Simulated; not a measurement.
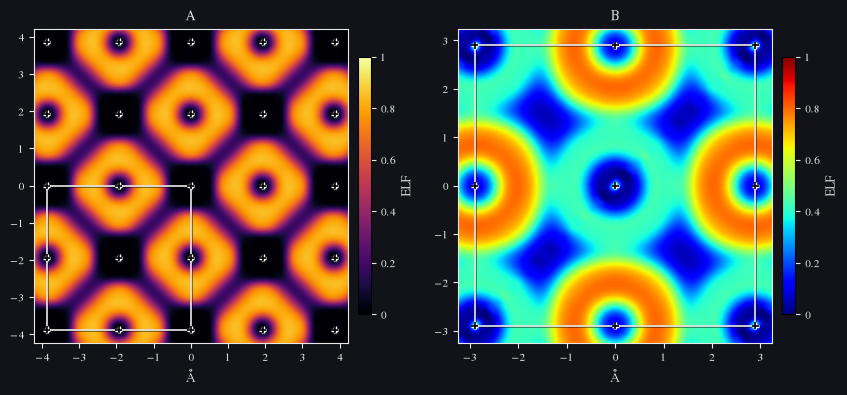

The ELF of 2 systems, each on a plane through atoms (crosses mark nuclei in the plane).

These are results of DFT, r2SCAN, plane waves, PAW, not measurements.

System 1: AlN, the (001) plane of the conventional cell. Space group Fm-3m; started from the rocksalt prototype, which need not be the ambient phase; changed on purpose from its base cell (hydrostatic strain -4.0%); computed pressure about 43 GPa in this cell.

```
Al N
1.0
     3.87623    0.00000    0.00000
     0.00000    3.87623    0.00000
     0.00000    0.00000    3.87623
Al N
4 4
Cartesian
  0.0000 0.0000 0.0000
  1.9381 1.9381 0.0000
  1.9381 0.0000 1.9381
  0.0000 1.9381 1.9381
  1.9381 0.0000 0.0000
  0.0000 1.9381 0.0000
  0.0000 0.0000 1.9381
  1.9381 1.9381 1.9381
```

System 2: GeSe, the (100) plane of the conventional cell. Space group Fm-3m; started from the rocksalt prototype, which need not be the ambient phase; changed on purpose from its base cell (hydrostatic strain +3.0%); computed pressure about −5 GPa in this cell.

**Which map belongs to which system?**

Panel A is system 1, AlN: the plane holds Al and N. Al–N (1.94 Å): the ELF peaks at about 0.85 in the valence shell of N, 0.7 Å from its nucleus, and is about 0.80 at the midpoint. Panel B is system 2, GeSe: the plane holds Ge and Se. Ge–Se (2.90 Å): the ELF is about 0.50 at the midpoint.

Cost: of two timed runs behind this (r2SCAN single point; inputs of 2 atoms), the shorter took 0.86 s of wall time and the longer 1.8 s, on 2 threads of AMD EPYC 7R13 (Zen 3). Launch command of the longer: `dft run input.yaml --threads 2 --pin off --max-ram 18432MiB --backend cpu --events-out ev --progress --plain --runs-dir out`. The hosts were shared with other jobs. The program was a development build.
